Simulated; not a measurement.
## Electronic structure of CdCl2 in real space

Input file:

```
crystal:
  lattice:
    - [1.9317839593, 1.1153159889, 6.4833872435]
    - [-1.9317839593, 1.1153159889, 6.4833872435]
    - [0.0, -2.2306319778, 6.4833872435]
  atoms:
    - { symbol: Cd, position: [0.0, 0.0, 0.0] }
    - { symbol: Cl, position: [0.2603395779, 0.2603395779, 0.2603395779] }
    - { symbol: Cl, position: [0.7396604221, 0.7396604221, 0.7396604221] }
basis:
  ecutwfc: 420
kpoints:
  mp_grid: { grid: [6, 6, 6] }
hamiltonian:
  xc: pbe
scf:
  occupations: { method: gaussian, width: 0.02 }
output:
  forces: true
  stress: true
  eigenvalues: true
  write_density: true
  write_potential: true
  elf: true
  volumetric_format: npy
relax:
  adjacent_minimum: "off"
  f_tol: 0.01
  max_steps: 30
  cell: { stress_tol: 0.1, fix: [volume] }
```

Launched as:

```sh
dft run input.yaml --threads 1 --pin off --max-ram 2560MiB --backend cpu --events-out ev --progress --plain --runs-dir out
```

Below, planes, directions and counts refer to the conventional cell (a = 3.89 Å, b = 3.89 Å, c = 19.16 Å, α = 90.00°, β = 90.00°, γ = 120.00°).

The fields are those of the relaxed geometry.

Space group R-3m; a generated structure, not necessarily the stable one; changed on purpose from its base cell (volume × 0.94, shape and atoms relaxed).

Theory: DFT PBE, scalar-relativistic, plane waves, PAW.

The density is the valence pseudo-density of a PAW calculation; it isn't the true density close to the nuclei.

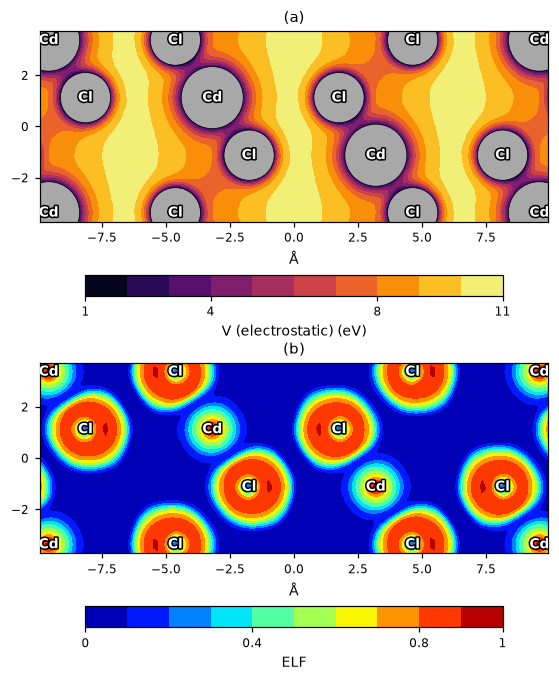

Figure 1. (a) electrostatic potential energy of an electron; (b) electron localisation function on the (110) plane of the conventional cell. Grey discs cover the atomic cores in the potential map.

What does the map show?

Answer. The plane passes through Cd and Cl nuclei. Cd–Cl (2.67 Å): the ELF peaks at about 0.85 in the valence shell of Cl, 0.8 Å from its nucleus, and drops to about 0.10 between the two atoms (no localised pair shows between them). The ELF also peaks beside Cl, away from the bonds: lone-pair regions. The features right at Cd lie inside the PAW spheres, where the map follows smoothed inner orbitals and isn't to be read closely. Outside the cores the potential energy rises away from the atoms and is highest about 2.1 Å from the nearest atoms; its zero is arbitrary.

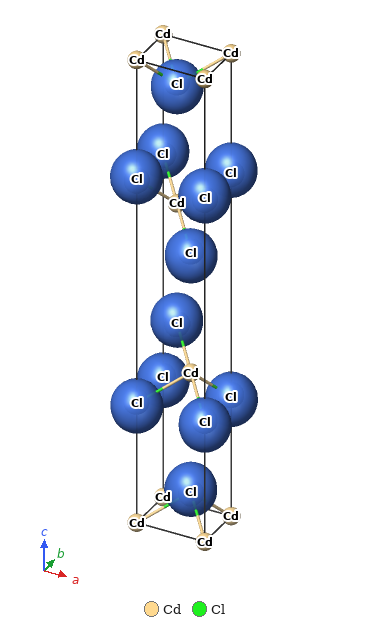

Figure 2. Isosurface of the electron localisation function at 0.8 (blue), seen slightly off an axis. Only the valence region is drawn (cores and ρ < 0.01 e/Å³ removed). Sticks mark near contacts.

Identify the bonds, lone pairs and shells in this picture.

Answer. At this value the surface marks out six regions wrapped around Cl (the valence shell of each), counted in one cell of 9 atoms. Any copies at cell faces, edges or corners count once.

Does the calculation give a band gap?

Answer. It is gapped, with a Kohn–Sham gap of 3.6 eV on the k-point mesh, an upper bound to the gap of this method.

Time and hardware: the PBE fixed-volume relaxation behind this (3 atoms in its input) took 17 s of wall time on one thread of Intel Xeon Platinum 8259CL (Skylake/Cascade Lake), with a peak memory of 0.44 GiB. The host was shared, and the program was a development build.
